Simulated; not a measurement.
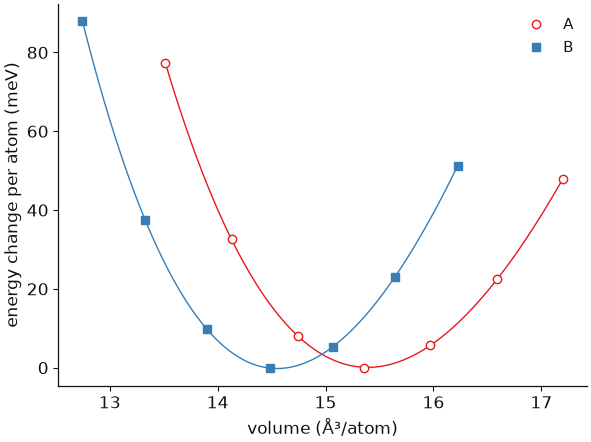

The figure compares two calculations of the energy against volume, each curve from its own zero. The first is for P, space group P6_3/mmc (No. 194).

The cell holds 2 atoms.

Computed with an electronic-structure code: plane-wave DFT, scalar-relativistic PAW made under PBE with cores redone for the functional, no dispersion; the given relaxed cell is scaled uniformly, energy at zero smearing counts from the unscaled cell, pressure at the given Fermi-Dirac smearing is positive in compression. Level: RPBE, no spin polarisation.

- wave cutoff: 420 eV
- smearing width: 0.1 eV
- k mesh: 12×12×11

In the second, the level changes from RPBE to PBEsol, each curve being scaled from that level's own relaxed cell. The second calculation uses k mesh 13×13×11.

**Which of A and B is the second calculation, and what did the change do?**

B. The equilibrium volume falls from 15.39 to 14.55 Å³/atom (−5.5 %) and the bulk modulus rises from 87.1 to 102.1 GPa (+17 %).

V0 and the bulk modulus come from third-order Birch–Murnaghan fits.

Time and hardware: 14 timed runs behind this (inputs of 2 atoms) took 0.54 to 1.1 s of wall time each (median 0.73 s), on 2 threads of AMD EPYC 9R45 (Zen 5) or Intel Xeon 6975P-C (Granite Rapids). The hosts were shared with other jobs. The program was a development build.
